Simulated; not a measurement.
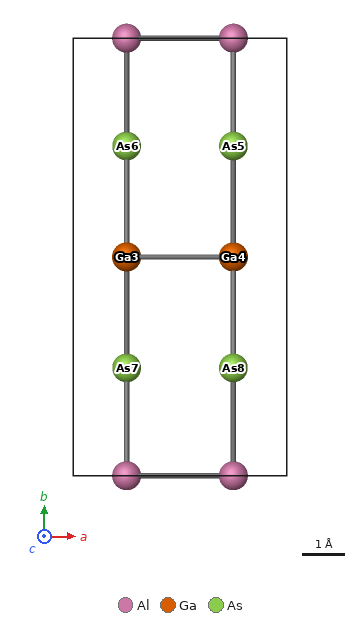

Figure 1. The structure (ball-and-stick view of the cell of the calculation, along the c axis; atoms are numbered from 1 in the order of the input).

AlGaAs₂: band-structure calculation

AlGaAs₂ (8 atoms in the cell), computed with DFT PBE, scalar-relativistic, plane waves, PAW, no spin polarisation.

The structure was made by a generator, so it may or may not be a known phase. Figures and captions count atoms from 1; the log counts them from 0 in places.

Output:
```
scf.n_extra_bands = 20 over 46 filled bands (N_el = 92.0): the run solves 66 bands
Engine: dft, x86_64-unknown-linux-gnu
Pseudopotentials: kind: paw
Pseudopotential: Al, paw, valence charge 3, recommended cutoff 420 eV (normal), Al.paw
Pseudopotential: Ga, paw, valence charge 13, recommended cutoff 420 eV (normal), Ga.paw
Pseudopotential: As, paw, valence charge 15, recommended cutoff 420 eV (normal), As.paw
Functional definition: PBE
  parameter kappa = 0.804
  parameter beta = 0.06672455060314922
  exchange = pbe_x(kappa = kappa, mu = beta*pi^2/3)
  correlation = pbe_c(beta = beta)
Crystal: 8 atoms, lattice volume = 153.993 Å³
Basis set: ecut = 420 eV, 3003 PW (Γ), exchange–correlation on 72×144×40 points (8 copies of the dense FFT grid, shifted against one another)
Bands: 66, of which v1, the nominal top of the filled ones, is band 46 counted from 1 (45 counted from 0)
Symmetry: 8 space group operations
Space group: Pmma (ITA 51), of the structure as read, at distance tolerance 5.4e-5 Å
k-points: 120 of 448
Non-local potential: Al, projectors of the file, l = 0: 2, l = 1: 2, l = 2: 1
Non-local potential: Ga, projectors of the file, l = 0: 2, l = 1: 2, l = 2: 3, l = 3: 1
Non-local potential: As, projectors of the file, l = 0: 2, l = 1: 2, l = 2: 3, l = 3: 1
PAW form: soft (Blöchl's): semilocal exchange-correlation on the pseudo side does not see the compensation charge
PAW one-centre angular grid: Al, 110 points (default); XC on 64 Gauss nodes
PAW one-centre angular grid: Ga, 590 points (default); XC on 64 Gauss nodes
PAW one-centre angular grid: As, 590 points (default); XC on 64 Gauss nodes
Initial density: superposition of atomic densities (neutral atoms: chi_scale 0, normalization atom), corrected by the library's trained network
Initial wavefunctions: pseudopotential atomic-orbital guess
Functional: x = pbe(κ = 0.804, μ = 0.2195149727645171), c = pbe(β = 0.06672455060314922)
SCF iter   1: F=—  HF=-28065.197407 eV  |F-HF|=—  |Δ(HF+E_count)|=         —  Δρ=1.82e-3  dr2=1.96e-2  ethr=1.77e-3  ⟨swp⟩=5.8  Hψ=30793  notcnv=0  defer=510
preconditioner: auto → Kerker (q_TF=auto, 2.504 Å⁻¹)  [metal: Δε(μ)=0.047 eV  Ē_g=14.327 eV  σ=0.100 eV  W_gap=0.26  n_scr=34 (ndim 8)  ℏωp=21.6 eV  f_vac=0.000  D(μ)=2.54/eV (n_scr^D=14)]
SCF iter   2: F=—  HF=-28065.194916 eV  |F-HF|=—  |Δ(HF+E_count)|=   2.49e-3  Δρ=1.19e-3  dr2=1.14e-2  ethr=2.13e-5  ⟨swp⟩=1.0  Hψ=9121  notcnv=0  defer=599
SCF iter   3: F=—  HF=-28065.194776 eV  |F-HF|=—  |Δ(HF+E_count)|=   1.40e-4  Δρ=8.62e-4  dr2=6.56e-4  ethr=1.24e-5  ⟨swp⟩=2.0  Hψ=9423  notcnv=0  defer=599
SCF iter   4: F=—  HF=-28065.193868 eV  |F-HF|=—  |Δ(HF+E_count)|=   9.08e-4  Δρ=2.71e-4  dr2=9.51e-5  ethr=7.13e-7  ⟨swp⟩=2.0  Hψ=8955  notcnv=0  defer=599
SCF iter   5: F=—  HF=-28065.193834 eV  |F-HF|=—  |Δ(HF+E_count)|=   3.40e-5  Δρ=1.08e-4  dr2=5.19e-5  ethr=1.03e-7  ⟨swp⟩=2.0  Hψ=11843  notcnv=0  defer=599
SCF iter   6: F=—  HF=-28065.193942 eV  |F-HF|=—  |Δ(HF+E_count)|=   1.08e-4  Δρ=5.00e-5  dr2=7.03e-6  ethr=5.64e-8  ⟨swp⟩=2.0  Hψ=11688  notcnv=0  defer=599
SCF iter   7: F=—  HF=-28065.193939 eV  |F-HF|=—  |Δ(HF+E_count)|=   2.78e-6  Δρ=1.79e-5  dr2=6.44e-7  ethr=7.64e-9  ⟨swp⟩=2.0  Hψ=11782  notcnv=0  defer=599
SCF iter   8: F=—  HF=-28065.193939 eV  |F-HF|=—  |Δ(HF+E_count)|=   1.93e-7  Δρ=1.26e-5  dr2=2.81e-7  ethr=7.00e-10  ⟨swp⟩=2.0  Hψ=9189  notcnv=0  defer=599
SCF iter   9: F=-28065.193939 eV  HF=-28065.193939 eV  |F-HF|=2.82e-8  |Δ(HF+E_count)|=   7.84e-8  Δρ=3.18e-6  dr2=1.75e-8  ethr=1.09e-10  ⟨swp⟩=12.6  Hψ=56403  notcnv=0
SCF 1 converged in 9 iterations: F = -28065.193939 eV  dr2 = 1.75e-8
  greatest PAW one-centre occupation: 0.999 electrons in one spin orbital (limit 2), on the As atom at site 7 (counted from 0), in its partial waves of l = 2
NSCF: frozen V_eff on 172 k-points
NSCF: frozen V_eff on 162 k-points
SCF converged after 9 iterations
Free energy (F): -28065.193939 eV
Harris-Foulkes:  -28065.193939 eV  (|F-HF|=2.82e-8)
Internal energy: -28065.181103 eV  (E = F + TS)
E sigma→0 (E₀):  -28065.187521 eV
Entropy (-TS):   -0.012836 eV (-1.605 meV/atom)
Fermi energy:    9.847753 eV
--- Per-component energies (eV) ---
  E_band       = -991.045519
  E_kinetic    = 683.546254
  E_local      = -13169.378310  (includes V_loc(G=0)·N_el)
  E_nonlocal   = -1815.831746
  E_hartree    = 6846.313604
  E_xc         = -534.013164
  E_vxc        = -489.953937  (∫ρ·V_xc dr)
  E_paw        = -12247.162975  (= ΣΔE_a)
  E_vpaw       = 107.930963  (= ΣTr[D̂ρ^β])
  E_aug_tail   = -0.000239  (compensation charges beyond the density's cutoff)
  E_ewald      = -7828.654528
  E_smearing   = -0.012836  (= −TS)
  E_closure    = 0.000000  (closes the sum)
  Σ components = -28065.193939   (vs F -28065.193939, Δ=0.00e0)
--- Forces (eV/Å), atoms counted from 1 ---
  atom   1  Al     0.00000000     0.00000000     0.00045394
  atom   2  Al     0.00000000     0.00000000    -0.00045394
  atom   3  Ga     0.00000000     0.00000000     0.00078843
  atom   4  Ga     0.00000000     0.00000000    -0.00078843
  atom   5  As     0.00000000     0.00082233    -0.00071212
  atom   6  As     0.00000000     0.00082233     0.00071212
  atom   7  As     0.00000000    -0.00082233     0.00071212
  atom   8  As     0.00000000    -0.00082233    -0.00071212
  max |Σ_I F_I| component: 1.08e-19 eV/Å
--- Stress (GPa, compression-positive) ---
       -0.002869       0.000000       0.000000
        0.000000      -0.019577       0.000000
        0.000000       0.000000       0.017157
  P = ⅓ Tr σ = -0.0018 GPa (-0.018 kbar)
--- Band table (eV; the first three rows and the last of 120) ---
  k-point 0: bands = ["-26.0265", "-26.0265", "-25.9724", "-25.9724", "-25.9559", "-25.9559", "-25.9430", "-25.9430", "-25.9128", "-25.9127", "-25.9053", "-25.9052", "-25.8825", "-25.8824", "-25.8805", "-25.8805", "-25.8771", "-25.8771", "-25.8582", "-25.8581", "-5.1634", "-5.1246", "-5.0407", "-4.9963", "-4.9240", "-4.8793", "-4.8445", "-4.8371", "-4.8115", "-4.7388", "-4.0547", "-3.8785", "-0.2428", "-0.1212", "0.3835", "2.4420", "3.6733", "4.0028", "4.1250", "4.9469", "6.9658", "7.4901", "7.5199", "8.1934", "8.8501", "10.3008", "12.6476", "12.8018", "14.2054", "14.5536", "14.8194", "15.3876", "15.6019", "15.9052", "16.0363", "16.8440", "17.3520", "17.5378", "18.7324", "18.9886", "19.8786", "20.2488", "20.3338", "20.7223", "20.9443", "21.0576"]
  k-point 1: bands = ["-26.0241", "-26.0241", "-25.9687", "-25.9687", "-25.9575", "-25.9575", "-25.9438", "-25.9438", "-25.9126", "-25.9126", "-25.9039", "-25.9038", "-25.8836", "-25.8836", "-25.8816", "-25.8816", "-25.8771", "-25.8770", "-25.8581", "-25.8580", "-5.1444", "-5.1117", "-5.0296", "-4.9932", "-4.9297", "-4.8796", "-4.8453", "-4.8450", "-4.8217", "-4.7510", "-3.9660", "-3.7874", "-0.1569", "-0.0347", "0.4804", "2.5364", "3.7620", "4.0883", "4.2174", "5.0357", "7.0693", "7.5719", "7.6105", "8.2899", "8.9245", "10.3887", "12.6004", "12.8952", "13.1246", "13.1756", "14.5338", "15.3858", "15.5352", "15.9155", "16.0421", "16.8762", "17.4326", "17.4333", "17.6259", "18.1508", "19.7124", "20.2910", "20.3533", "20.9533", "21.0926", "21.1163"]
  k-point 2: bands = ["-26.0178", "-26.0178", "-25.9616", "-25.9616", "-25.9584", "-25.9584", "-25.9460", "-25.9460", "-25.9122", "-25.9122", "-25.8998", "-25.8997", "-25.8868", "-25.8868", "-25.8846", "-25.8846", "-25.8769", "-25.8769", "-25.8577", "-25.8576", "-5.0914", "-5.0805", "-4.9947", "-4.9843", "-4.9454", "-4.8809", "-4.8670", "-4.8486", "-4.8478", "-4.7850", "-3.7004", "-3.5178", "0.0984", "0.2219", "0.7721", "2.8191", "4.0242", "4.3406", "4.4913", "5.3009", "7.3773", "7.8108", "7.8811", "8.5779", "9.1359", "10.5706", "10.8865", "11.2267", "12.7350", "13.1749", "13.9415", "14.1273", "14.7631", "15.4356", "15.8697", "15.9866", "16.3189", "16.8818", "17.6704", "17.8782", "19.3474", "19.7566", "19.8052", "20.1757", "20.3242", "20.3430"]
  k-point 119: bands = ["-25.9854", "-25.9854", "-25.9854", "-25.9854", "-25.9287", "-25.9287", "-25.9287", "-25.9287", "-25.9050", "-25.9050", "-25.9050", "-25.9050", "-25.8915", "-25.8915", "-25.8915", "-25.8915", "-25.8635", "-25.8635", "-25.8635", "-25.8635", "-5.1165", "-5.1165", "-5.0098", "-5.0098", "-4.8768", "-4.8768", "-4.8632", "-4.8632", "-4.7144", "-4.7144", "0.2996", "0.2996", "0.3255", "0.3255", "4.6411", "4.6411", "4.6433", "4.6433", "6.2926", "6.2926", "6.7815", "6.7815", "7.8233", "7.8233", "8.1206", "8.1206", "10.5596", "10.5596", "11.1707", "11.1707", "11.7496", "11.7496", "11.7787", "11.7787", "14.1726", "14.1726", "14.8819", "14.8819", "16.8401", "16.8401", "16.8906", "16.8906", "17.2776", "17.2776", "17.7823", "17.7823"]
--- Löwdin populations: 8 sites ---
  site symbol       q [e]
     0     Al      2.9272
     1     Al      2.9272
     2     Ga     13.0128
     3     Ga     13.0128
     4     As     14.9634
     5     As     14.9634
     6     As     14.9634
     7     As     14.9634
  spilling = 0.002897 (of n_electrons = 92.000000)
--- Bader charges: 8 sites ---
  site symbol  charge [e]  shift [e]
     0     Al      0.5560     0.0017
     1     Al      0.5560     0.0017
     2     Ga      0.1961     0.0000
     3     Ga      0.1961     0.0000
     4     As     -0.3760     0.0009
     5     As     -0.3760     0.0009
     6     As     -0.3760     0.0009
     7     As     -0.3760     0.0009
  estimated error of the sums over rays = 5.1e-4 e
```

File bader_charges.tsv:
```
# site	symbol	x_ang	y_ang	z_ang	partial_charge_e	electrons	volume_ang3	relative_density_drop	shared_charge_e	partial_wave_shift_e
# quadrature_error_electrons = 5.1e-4
0	Al	1.3013	0.0000	0.6870	0.55596	12.44404	15.77	-	0.55596	0.00169
1	Al	3.9040	0.0000	2.0861	0.55596	12.44404	15.77	-	0.55596	0.00169
2	Ga	1.3013	5.3341	0.6847	0.19606	30.80394	18.19	-	0.19606	0.00004
3	Ga	3.9040	5.3341	2.0884	0.19606	30.80394	18.19	-	0.19606	0.00004
4	As	3.9040	8.0388	2.5204	-0.37602	33.37602	21.52	-	-0.37602	0.00086
5	As	1.3013	8.0388	0.2527	-0.37601	33.37601	21.52	-	-0.37601	0.00086
6	As	1.3013	2.6293	0.2527	-0.37601	33.37601	21.52	-	-0.37601	0.00086
7	As	3.9040	2.6293	2.5204	-0.37600	33.37600	21.52	-	-0.37600	0.00086
```

File populations.tsv:
```
# site	symbol	l	j	q
# orbitals = lowdin
# n_electrons = 92.000000
# spilling = 0.002897
0	Al	0_3S	-	0.961898
0	Al	1_3P	-	1.965263
1	Al	0_3S	-	0.961898
1	Al	1_3P	-	1.965263
2	Ga	0_4S	-	1.255677
2	Ga	1_4P	-	1.768695
2	Ga	2_3D	-	9.988382
3	Ga	0_4S	-	1.255677
3	Ga	1_4P	-	1.768695
3	Ga	2_3D	-	9.988382
4	As	0_4S	-	1.731511
4	As	1_4P	-	3.233139
4	As	2_3D	-	9.998762
5	As	0_4S	-	1.731511
5	As	1_4P	-	3.233139
5	As	2_3D	-	9.998762
6	As	0_4S	-	1.731511
6	As	1_4P	-	3.233139
6	As	2_3D	-	9.998762
7	As	0_4S	-	1.731511
7	As	1_4P	-	3.233139
7	As	2_3D	-	9.998762
```

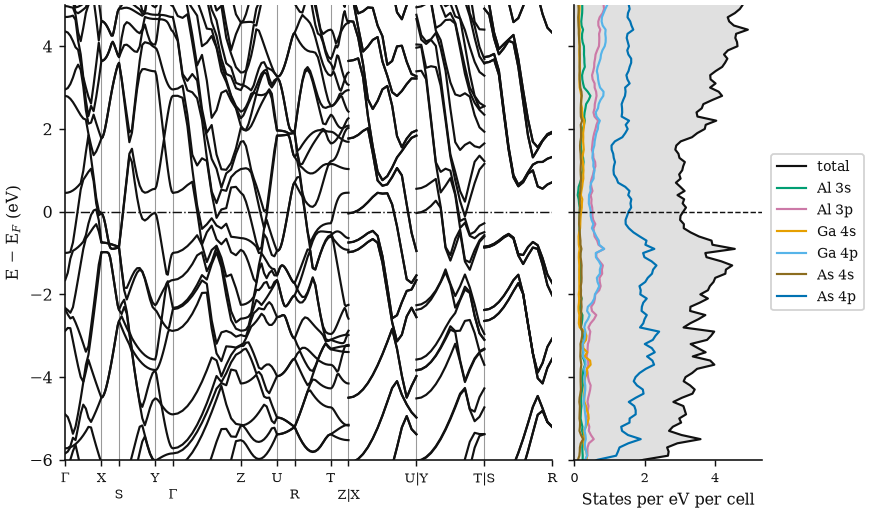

Figure 2. Band structure along Γ–X–S–Y–Γ–Z–U–R–T–Z|X–U|Y–T|S–R and density of states (projected on Löwdin-orthogonalised atomic shells), with energies from the Fermi level. Bands cross the Fermi level: a metal at this level of theory.

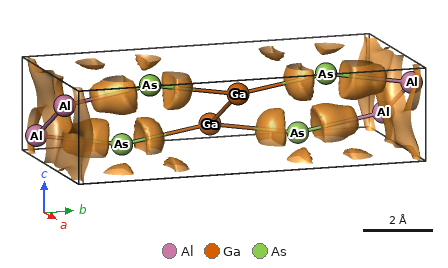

Figure 3. Isosurface of the ELF at 0.65 (orange), seen slightly off an axis. Core shells and regions of very low density are left out. Sticks mark near contacts. The outline is the cell set on symmetry axes. Profiles from the grid: As–As (2.65 Å): the ELF peaks at about 0.65 between the atoms. The plotted fields are those of the smooth pseudo-waves, so they aren't physical inside the PAW spheres.

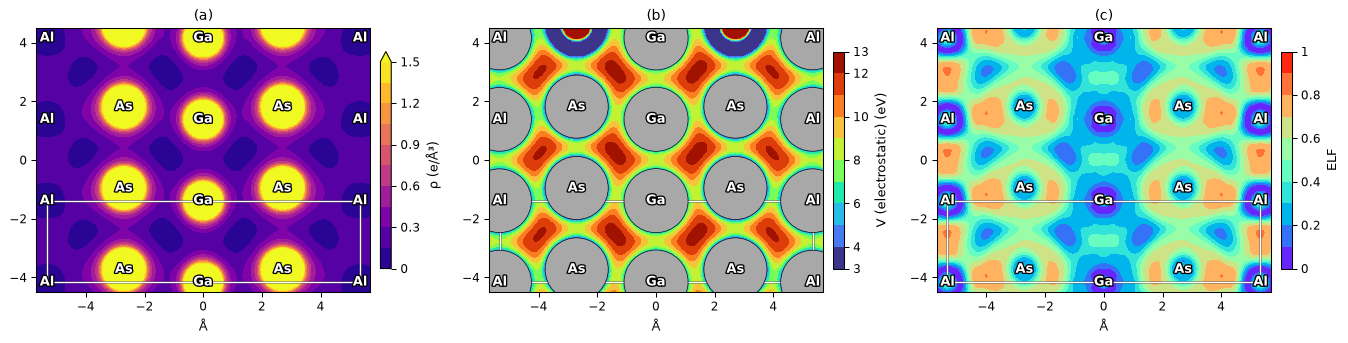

Figure 4. (a) valence electron density; (b) electrostatic potential energy of an electron; (c) ELF on the (100) plane of the conventional cell. Grey discs, where drawn, cover atomic cores. The section cuts through Al, Ga and As sites. Al–As (2.67 Å): ρ is about 0.33 e/Å³ halfway; the ELF peaks at about 0.80 between the atoms, which marks a covalent bond. Ga–As (2.74 Å): ρ is about 0.3 e/Å³ halfway; the ELF is about 0.60 at the midpoint. Ga–Ga (2.77 Å): ρ at the midpoint is about 0.24 e/Å³; the ELF is about 0.50 at the midpoint (no shared electron pair). Away from the nuclei the density in this plane falls to 0.09 e/Å³ at its lowest. Outside the cores the potential energy rises away from the atoms and is highest about 1.8 Å from the nearest atoms; outside the discs it spans about 9 eV, and its zero is arbitrary.

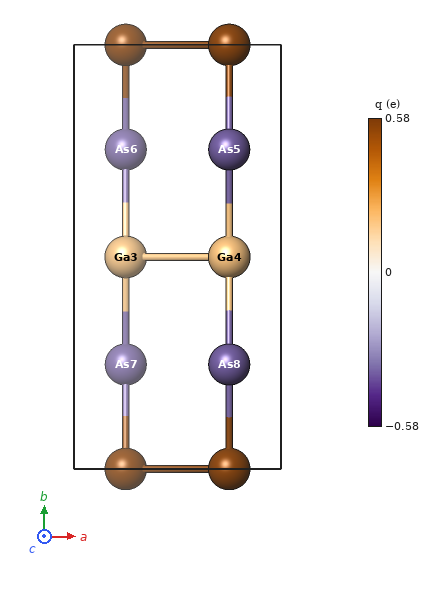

Figure 5. Bader charges, as the colour of each atom (ball-and-stick view of the cell of the calculation, along the c axis; atoms are numbered from 1 in the order of the input). By element: Al +0.56, Ga +0.20 and As −0.38 e.

This output came from the following input.

Input file:
```yaml
crystal:
  lattice:
    - [5.2053221111, 0.0, 0.0]
    - [0.0, 10.6681651969, 0.0]
    - [0.0, 0.0, 2.7730829714]
  atoms:
    - { symbol: Al, position: [0.25, 0.0, 0.2477398328] }
    - { symbol: Al, position: [0.75, 0.0, 0.7522601672] }
    - { symbol: Ga, position: [0.25, 0.5, 0.2469008585] }
    - { symbol: Ga, position: [0.75, 0.5, 0.7530991415] }
    - { symbol: As, position: [0.75, 0.7535338849, 0.9088796151] }
    - { symbol: As, position: [0.25, 0.7535338849, 0.0911203849] }
    - { symbol: As, position: [0.25, 0.2464661151, 0.0911203849] }
    - { symbol: As, position: [0.75, 0.2464661151, 0.9088796151] }
basis:
  ecutwfc: 420
kpoints:
  mp_grid: { grid: [8, 4, 14] }
  band_path:
    path:
      - [[0.0, 0.0, 0.0], [0.5, 0.0, 0.0], [0.5, 0.5, 0.0], [0.0, 0.5, 0.0], [0.0, 0.0, 0.0], [0.0, 0.0, 0.5], [0.5, 0.0, 0.5], [0.5, 0.5, 0.5], [0.0, 0.5, 0.5], [0.0, 0.0, 0.5]]
      - [[0.5, 0.0, 0.0], [0.5, 0.0, 0.5]]
      - [[0.0, 0.5, 0.0], [0.0, 0.5, 0.5]]
      - [[0.5, 0.5, 0.0], [0.5, 0.5, 0.5]]
    npoints: 14
hamiltonian:
  xc: pbe
scf:
  occupations: { method: gaussian, width: 0.1 }
  n_extra_bands: 20
output:
  forces: true
  stress: true
  eigenvalues: true
  populations: true
  dos: { projected: true, de: 0.02, nscf_kmesh: { grid: [10, 5, 17] } }
  bader: true
  write_density: true
  write_potential: true
  elf: true
  volumetric_format: npy
```

Run as:
```bash
dft run input.yaml --threads 1 --pin off --max-ram 2560MiB --backend cpu --events-out ev --progress --plain --runs-dir out
```

Key numbers:

- outcome: converged
- space group (tolerance 0.01 Å): Pmma (51)
- electrons treated: 92
- free energy: −28065.1939 eV
- Fermi energy: 9.848 eV
- gap on the k-point mesh: none (metallic)
- pressure: 0.00 GPa
- largest force (length of the vector): 0.001 eV/Å
- hardware: 1 thread of Intel Xeon (Emerald Rapids), 32 GiB of memory available, shared host
- wall time: 2.3 min
- peak memory: 1.4 GiB
